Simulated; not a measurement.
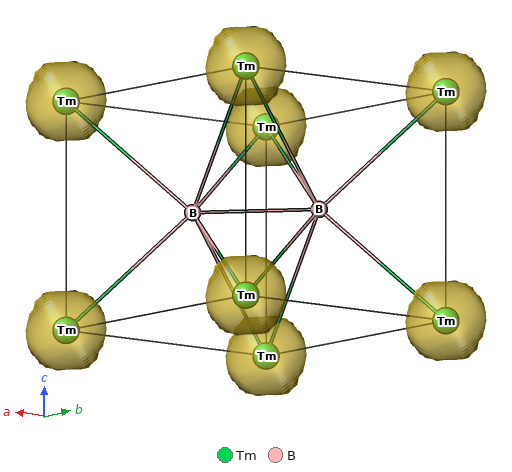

*TmB2. Isosurfaces of the magnetisation density (up minus down) at +0.4 (yellow) and −0.4 e/Å³ (cyan), seen at an oblique angle. Sticks mark near contacts.*

Space group P6/mmm; started from the AlB2 prototype; the SCF solution may not be the lowest one; Hubbard U of 6 eV on Tm f only; spin-polarised.

Level of theory: DFT PBE+U, scalar-relativistic, plane waves, PAW.

The density is the valence pseudo-density of a PAW calculation; it isn't the true density close to the nuclei.

```
Tm B
1.0
     3.32379    0.00000    0.00000
    -1.66190    2.87849    0.00000
     0.00000    0.00000    3.59887
Tm B
1 2
Direct
  0.00000 0.00000 0.00000
  0.33333 0.66667 0.50000
  0.66667 0.33333 0.50000
```

Where is the spin, and how is it ordered?

Answer. The largest spin moments sit on Tm: +2.0 μB in one cell of 3 atoms: parallel main moments, as the calculation's own cell holds one site of this kind. The cell of the calculation (3 atoms) carries 2.0 μB of net spin moment. Only one sign reaches the isovalue.

The PBE+U single point behind this (3 atoms in its input) took 45 s (wall time) on 4 threads of Arm Neoverse V2, with a peak memory of 1.8 GiB. The command was `dft run input.yaml --threads 4 --pin off --max-ram 9216MiB --backend cpu --events-out ev --progress --plain --runs-dir out`. The host was shared with other jobs. The program was a development build.
